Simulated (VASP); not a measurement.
# SnO: a changed input and its effect

System: SnO (2 atoms in the cell).
Method of run A: Kohn-Sham DFT of a periodic cell, PBE, VASP PAW PBE potentials, recommended, no spin polarisation (VASP 6.6.1).

The structure was built on a prototype by a generator; it need not be a known phase. 

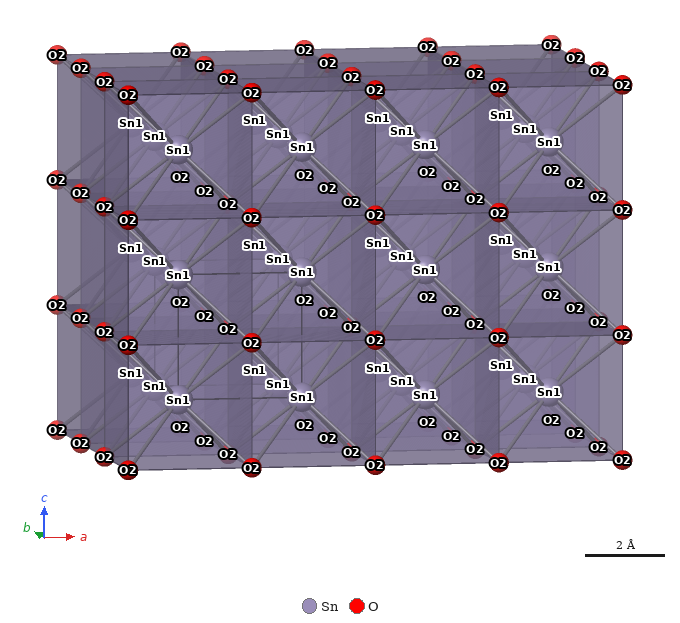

The structure (polyhedral view of the cell of the calculation, repeated 3 × 2 × 2, seen slightly off an axis; polyhedra are completed across the faces of the cell; atoms are numbered from 1 in the order of the input).

INCAR, run A:
```
ALGO = Fast
EDIFF = 1E-6
ENCUT = 520
GGA = PE
ISIF = 2
ISMEAR = -1
LASPH = T
LCHARG = T
LELF = T
LREAL = F
LVHAR = T
LWAVE = F
NBANDS = 17
NELM = 60
PREC = Accurate
SIGMA = 0.02
```

KPOINTS, run A:
```
k-points
0
Gamma
  8 8 8
```

POSCAR, run A:
```
SnO
1.0
    3.2250603282      0.0000000000      0.0000000000
    0.0000000000      3.2250603282      0.0000000000
    0.0000000000      0.0000000000      3.2250603282
Sn O
1 1
Direct
    0.0000000000      0.0000000000      0.0000000000
    0.5000000000      0.5000000000      0.5000000000
```

Command:
```bash
cat potpaw_PBE.64/Sn_d/POTCAR potpaw_PBE.64/O/POTCAR > POTCAR
mpirun -np 1 vasp_std > vasp.out
```

Hardware: 1 thread of AMD EPYC (Zen 5), 450 GiB of memory available, shared host.

OSZICAR and lines of OUTCAR (run A):
```
N       E                     dE             d eps       ncg     rms          rms(c)
DAV:   1     0.150097626735E+03    0.15010E+03   -0.10444E+04  1199   0.174E+03
DAV:   2     0.222349913343E+01   -0.14787E+03   -0.14105E+03  1318   0.392E+02
DAV:   3    -0.115949943465E+02   -0.13818E+02   -0.13729E+02  1354   0.104E+02
DAV:   4    -0.118830132198E+02   -0.28802E+00   -0.28785E+00  1441   0.161E+01
DAV:   5    -0.118899532631E+02   -0.69400E-02   -0.69397E-02  1516   0.242E+00    0.837E+00
RMM:   6    -0.103012483042E+02    0.15887E+01   -0.45316E+00  1442   0.111E+01    0.598E+00
RMM:   7    -0.981552364350E+01    0.48572E+00   -0.62894E-01  1491   0.477E+00    0.144E+00
RMM:   8    -0.988425636334E+01   -0.68733E-01   -0.49992E-01  1459   0.519E+00    0.181E+00
RMM:   9    -0.977232435776E+01    0.11193E+00   -0.87954E-02  1510   0.238E+00    0.403E-01
RMM:  10    -0.977099272148E+01    0.13316E-02   -0.73089E-03  1592   0.685E-01    0.132E-01
RMM:  11    -0.977132871497E+01   -0.33599E-03   -0.48782E-04  1723   0.233E-01    0.151E-01
RMM:  12    -0.977109174068E+01    0.23697E-03   -0.59562E-04  1581   0.178E-01    0.371E-02
RMM:  13    -0.977109115119E+01    0.58950E-06   -0.18339E-04  1529   0.947E-02    0.135E-02
RMM:  14    -0.977109008938E+01    0.10618E-05   -0.16723E-05  1457   0.344E-02    0.642E-03
RMM:  15    -0.977108985728E+01    0.23209E-06   -0.45922E-06  1248   0.178E-02
   1 F= -.97710899E+01 E0= -.97710699E+01  d E =-.398518E-04
[... from OUTCAR:]
  free energy    TOTEN  =        -9.77108986 eV
  energy without entropy =       -9.77105001  energy(sigma->0) =       -9.77106993
 E-fermi :   6.9075     XC(G=0): -10.8126     alpha+bet :-13.0070
  free  energy   TOTEN  =        -9.7710898573 eV
  energy  without entropy=       -9.7710500055  energy(sigma->0) =       -9.77106993
```

For run B the input was changed thus:
```diff
-ALGO = Fast
+ALGO = Normal
-NELM = 60
+NELM = 80
-    3.2250603282      0.0000000000      0.0000000000
-    0.0000000000      3.2250603282      0.0000000000
-    0.0000000000      0.0000000000      3.2250603282
+    3.0896483456     -0.0137584367     -0.0137584367
+   -0.0137584367      3.0896483456     -0.0137584367
+   -0.0137584367     -0.0137584367      3.0896483456
```

How does run B compare with run A?

With the same functional and potentials, run B lies 22.3 meV per atom lower. The gap of 0.22 eV on the mesh closes. The pressure goes from −7.01 to 4.49 GPa. The volume per atom goes from 16.77 to 14.75 Å³. The SCF takes 13 iterations against 15. The irreducible k-points go from 35 to 65. The plane waves at Γ go from 922.0 to 822.0.

OSZICAR and lines of OUTCAR (run B):
```
N       E                     dE             d eps       ncg     rms          rms(c)
DAV:   1     0.145891580934E+03    0.14589E+03   -0.10360E+04  2284   0.183E+03
DAV:   2     0.961296671897E+00   -0.14493E+03   -0.13791E+03  2531   0.393E+02
DAV:   3    -0.114513722263E+02   -0.12413E+02   -0.12332E+02  2442   0.101E+02
DAV:   4    -0.117042827993E+02   -0.25291E+00   -0.25275E+00  2581   0.150E+01
DAV:   5    -0.117099599581E+02   -0.56772E-02   -0.56767E-02  2740   0.222E+00    0.802E+00
DAV:   6    -0.100985273961E+02    0.16114E+01   -0.10799E+01  2682   0.421E+01    0.493E+00
DAV:   7    -0.984192281803E+01    0.25660E+00   -0.16454E+00  2697   0.773E+00    0.131E+00
DAV:   8    -0.981567608100E+01    0.26247E-01   -0.14480E-01  2588   0.315E+00    0.180E-01
DAV:   9    -0.981555498525E+01    0.12110E-03   -0.38745E-03  2857   0.633E-01    0.864E-02
DAV:  10    -0.981563282395E+01   -0.77839E-04   -0.45305E-04  2932   0.323E-01    0.317E-02
DAV:  11    -0.981561035988E+01    0.22464E-04   -0.15808E-04  2803   0.185E-01    0.225E-02
DAV:  12    -0.981560171139E+01    0.86485E-05   -0.18296E-05  2651   0.455E-02    0.232E-03
DAV:  13    -0.981560181177E+01   -0.10039E-06   -0.11911E-06  1431   0.950E-03
   1 F= -.98156018E+01 E0= -.98150996E+01  d E =-.100449E-02
[... from OUTCAR:]
  free energy    TOTEN  =        -9.81560181 eV
  energy without entropy =       -9.81459732  energy(sigma->0) =       -9.81509957
 E-fermi :   8.7265     XC(G=0): -11.4802     alpha+bet :-14.7942
  free  energy   TOTEN  =        -9.8156018118 eV
  energy  without entropy=       -9.8145973224  energy(sigma->0) =       -9.81509957
```

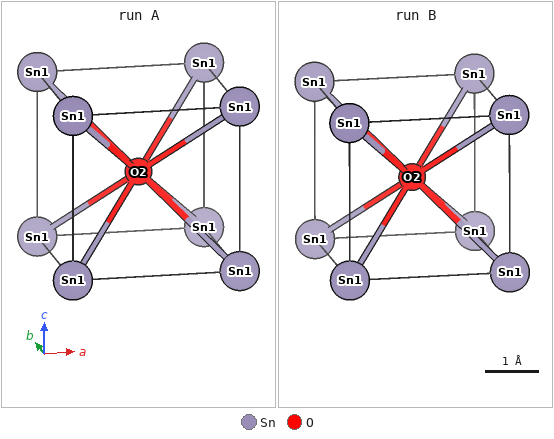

The two input geometries at one scale (ball-and-stick view of the cell of the calculation, seen slightly off an axis). No atom moves by more than 0.005 Å relative to the cell. The volume changes by −12.1 %, with a = b = c 3.225 → 3.090 Å (−4.2 %), α 90.0° → 90.5°, β 90.0° → 90.5°, γ 90.0° → 90.5°. Among the contacts that change: Sn1–O2 2.793 → 2.652 Å.

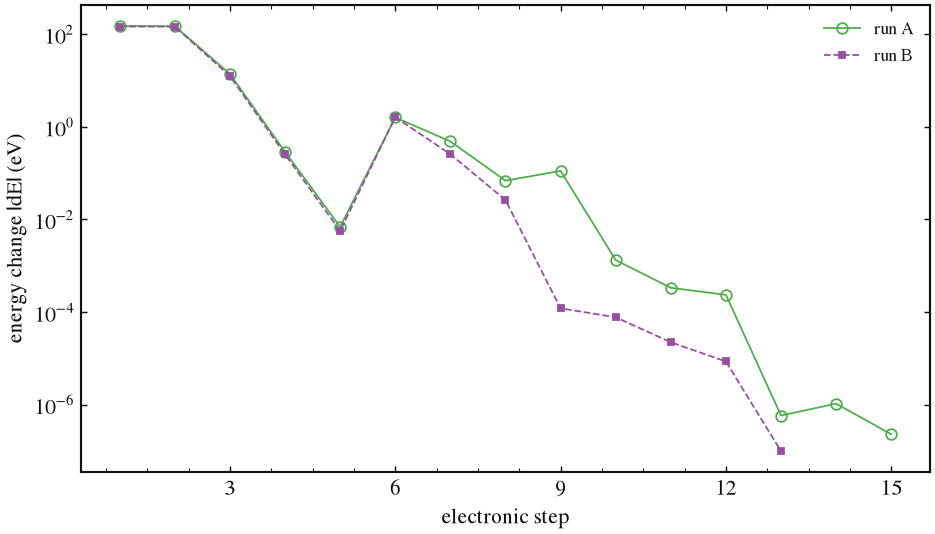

Convergence of the two runs: energy change |dE| against the electronic step. Run A takes 15 steps in all, and run B takes 13.

The two runs side by side:

| quantity | run A | run B |
| --- | --- | --- |
| outcome | converged | converged |
| free energy per atom (eV) | −4.8855 | −4.9078 |
| energy per atom, smearing taken to zero (eV) | −4.8855 | −4.9075 |
| gap on the mesh (eV) | 0.22 | 0.00 |
| pressure (GPa) | −7.01 | 4.49 |
| volume per atom (Å³) | 16.77 | 14.75 |
| largest force (eV/Å) | 0.000 | 0.000 |
| SCF iterations | 15 | 13 |
| irreducible k-points | 35 | 65 |
| plane waves at Γ | 922 | 822 |

For run A: The cell is under a tension of 7.0 GPa at this level, so it is not at its equilibrium volume.

Timing: of two timed runs behind this (PBE single point; inputs of 2 atoms), the shorter took 10 s of wall time and the longer 14 s, on one MPI rank of AMD EPYC 9R45 (Zen 5). The machines were shared with other jobs.
